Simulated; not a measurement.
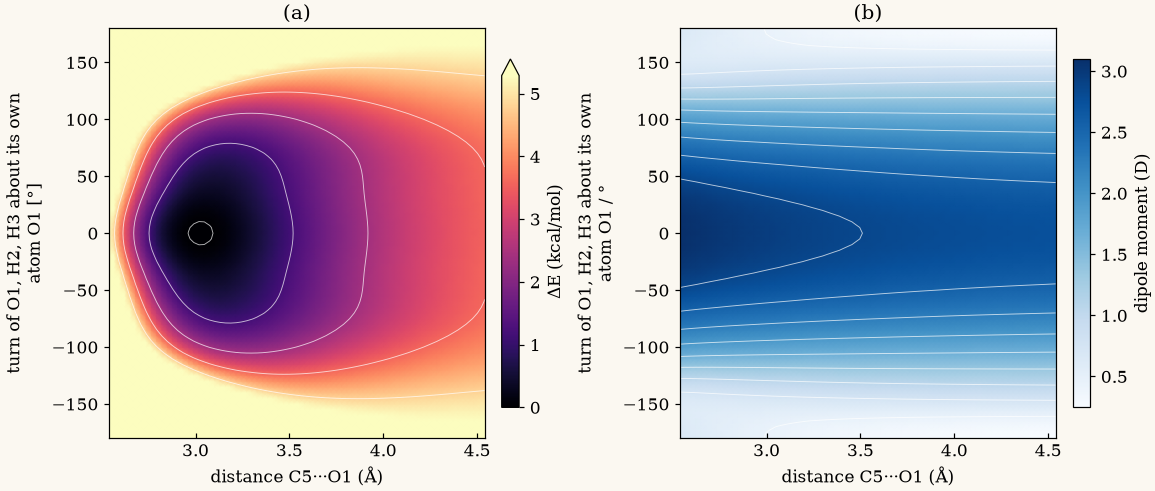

The pair H₂O···CHF₃. The turn is about an axis along (−0.08, −0.99, 0.06) in the frame of the relaxed pair, normal to the line between the partners. First axis: distance C5···O1. Second axis: turn of O1, H2, H3 about its own atom O1. The grid has 11 × 10 points. Points are written as (first, second). All energies are given in kcal/mol relative to the lowest grid point. These are results of RKS BHLYP-D4/def2-SVPD, not measurements.

Panel (a) is the energy and panel (b) the computed dipole moment on the same grid.

In the figure: a smooth colour map with a few white contour lines, one colour for all values above the top of the scale. Between grid points the surface is interpolated.

How does the dipole moment vary over the map, and what is it at the lowest grid point?

Answer. Leaving out the highest fifth of the energies, it runs from 0.25 D at (4.540 Å, −180°) to 3.10 D at (2.540 Å, 0°). At the lowest grid point, (3.094 Å, 0°), it is 2.93 D.

Run time: the run behind this (8 atoms in its input) took 9.3 min of wall time on one thread of Arm Neoverse V2. Command: `dft run input.yaml --threads 1 --pin off --max-ram 2560MiB --backend cpu --events-out ev --progress --plain --runs-dir out`. The host was shared, and the program was a development build.
